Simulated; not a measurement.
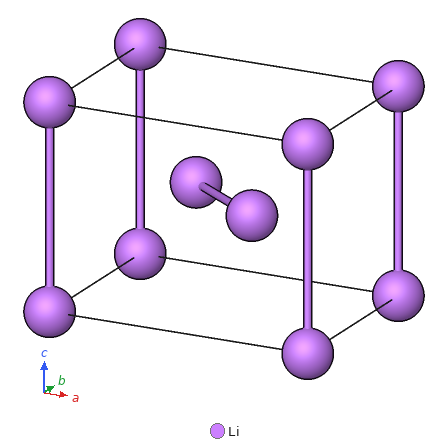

System: Li, space group P6/mmm (No. 191). The picture shows the conventional cell.

The given structure:
```
CELL_PARAMETERS angstrom
4.99458 0.00000 0.00000
-2.49729 4.32544 0.00000
0.00000 0.00000 2.93006
ATOMIC_POSITIONS crystal
Li 0.00000 0.00000 0.00000
Li 0.33333 0.66667 0.50000
Li 0.66667 0.33333 0.50000
```

One of the inputs:
```
crystal:
  lattice:
    - [4.9270811238, 0.0, 0.0]
    - [-2.4635405619, 4.2669774197, 0.0]
    - [0.0, 0.0, 2.890460952]
  atoms:
    - { symbol: Li, position: [0.0, 0.0, 0.0] }
    - { symbol: Li, position: [0.3333333333, 0.6666666667, 0.5] }
    - { symbol: Li, position: [0.6666666667, 0.3333333333, 0.5] }
hamiltonian:
  xc: rpbe
  pseudopotentials:
    kind: paw
    paw:
      Li: "pseudopotentials/Li.paw"
basis:
  ecutwfc: 420
  fft_grid_basis: typed
kpoints:
  mp_grid: { grid: [8, 8, 12], shift: [0, 0, 0] }
magnetization:
  spin_polarized: false
scf:
  occupations: { method: fermi_dirac, width: 0.1 }
  lower_state_search: "off"
output:
  stress: true
  write_density: true
  write_potential: true
  elf: true
  volumetric_format: npy
```

Calculation: plane-wave DFT, scalar-relativistic PAW made under PBE with cores redone for the functional, no dispersion; the given relaxed cell is scaled uniformly, energy at zero smearing counts from the unscaled cell, pressure at the given Fermi-Dirac smearing is positive in compression. Level: RPBE, no spin polarisation.

- wave cutoff: 420 eV
- smearing width: 0.1 eV
- k mesh: 8×8×12

V(given) is 21.10 Å³/atom.

What does the calculation give for the energy change per atom and pressure against V/V(given)? The V/V(given) takes the values 0.88, 0.92, 0.96, 1.00, 1.04, 1.08, 1.12.

A third-order Birch–Murnaghan fit gives V0 = 21.08 Å³/atom, B0 = 13.1 GPa and B′ = 3.3. The energy change per atom is 14.76 meV at V/V(given) 0.88 and 10.68 meV at 1.12; the lowest computed point is at V/V(given) 1.00 (0.00 meV), in a single well. The pressure falls from 2.08 GPa at V/V(given) 0.88 to −1.22 GPa at 1.12, and changes sign near 1.00.

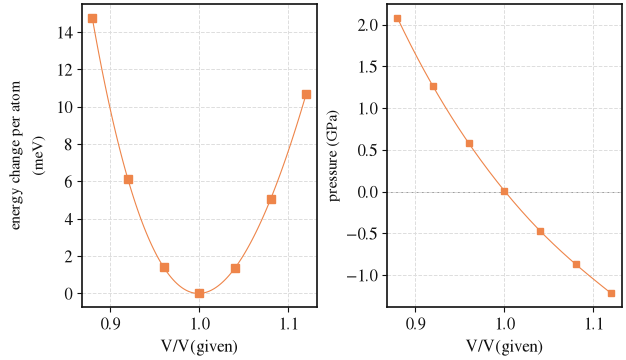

Run times: 7 timed runs behind this (RPBE equation of state; inputs of 3 atoms) took 0.98 to 1.6 s of wall time each (median 1.2 s), on 2 threads (processor not recorded). The program was a development build.
